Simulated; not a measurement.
This input was run:

```
crystal:
  lattice:
    - [3.9753493361, 0.0, 0.0]
    - [-1.9876746681, 3.442753514, 0.0]
    - [0.0, 0.0, 28.6239622045]
  atoms:
    - { symbol: Zr, position: [0.0, 0.0, 0.5] }
    - { symbol: Hf, position: [0.0, 0.0, 0.7488510526] }
    - { symbol: Hf, position: [0.0, 0.0, 0.0] }
    - { symbol: Hf, position: [0.0, 0.0, 0.2511489474] }
    - { symbol: Te, position: [0.3333333333, 0.6666666667, 0.8108358228] }
    - { symbol: Te, position: [0.3333333333, 0.6666666667, 0.0619565199] }
    - { symbol: Te, position: [0.3333333333, 0.6666666667, 0.3130805265] }
    - { symbol: Te, position: [0.3333333333, 0.6666666667, 0.5629010922] }
    - { symbol: Te, position: [0.6666666667, 0.3333333333, 0.9380434801] }
    - { symbol: Te, position: [0.6666666667, 0.3333333333, 0.1891641772] }
    - { symbol: Te, position: [0.6666666667, 0.3333333333, 0.4370989078] }
    - { symbol: Te, position: [0.6666666667, 0.3333333333, 0.6869194735] }
basis:
  ecutwfc: 420
kpoints:
  mp_grid: { grid: [12, 12, 2] }
  band_path:
    path:
      - [[0.0, 0.0, 0.0], [0.5, 0.0, 0.0], [0.33333333, 0.33333333, 0.0], [0.0, 0.0, 0.0], [0.0, 0.0, 0.5], [0.5, 0.0, 0.5], [0.33333333, 0.33333333, 0.5], [0.0, 0.0, 0.5]]
      - [[0.5, 0.0, 0.5], [0.5, 0.0, 0.0]]
      - [[0.33333333, 0.33333333, 0.5], [0.33333333, 0.33333333, 0.0]]
    npoints: 10
hamiltonian:
  xc: pbe
scf:
  occupations: { method: gaussian, width: 0.1 }
  n_extra_bands: 30
output:
  forces: true
  stress: true
  eigenvalues: true
  populations: true
  dos: { projected: true, de: 0.02, nscf_kmesh: { grid: [15, 15, 3] } }
  bader: false
  write_density: true
  write_potential: true
  elf: true
  volumetric_format: npy
```

Launched with:
```bash
dft run input.yaml --threads 1 --pin off --max-ram 2560MiB --backend cpu --events-out ev --progress --plain --runs-dir out
```

Predict the main features of the band structure and density of states. The path is Γ–M–K–Γ–A–L–H–A|L–M|H–K.

A metal: bands cross the Fermi level along this path. At Γ the nearest levels lie 0.33 eV below and 0.26 eV above the Fermi level. The density of states at the Fermi level isn't well fixed here: it changes fast, and within 0.3 eV it runs from 1.5 to 5.1 per eV and cell.

The structure is an invented one, so it need not be a known or stable phase. Spin-orbit coupling is left out, which matters for Hf.

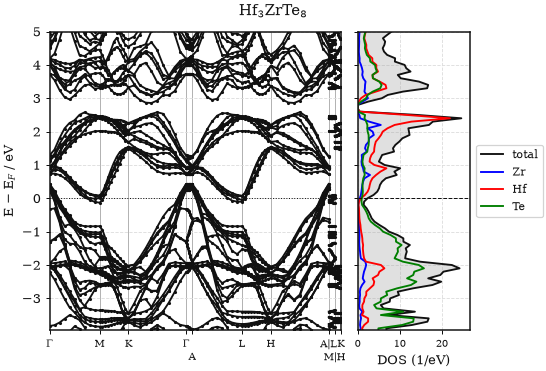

Band structure and density of states. Energies are counted from the Fermi level. The partial curves are projected on Löwdin-orthogonalised atomic shells.

The PBE single point behind this (12 atoms in its input) needed 8.4 min (wall time) on one thread of Intel Xeon at 2.7 GHz, with a peak memory of 2.1 GiB. The host was shared, and the program was a development build.
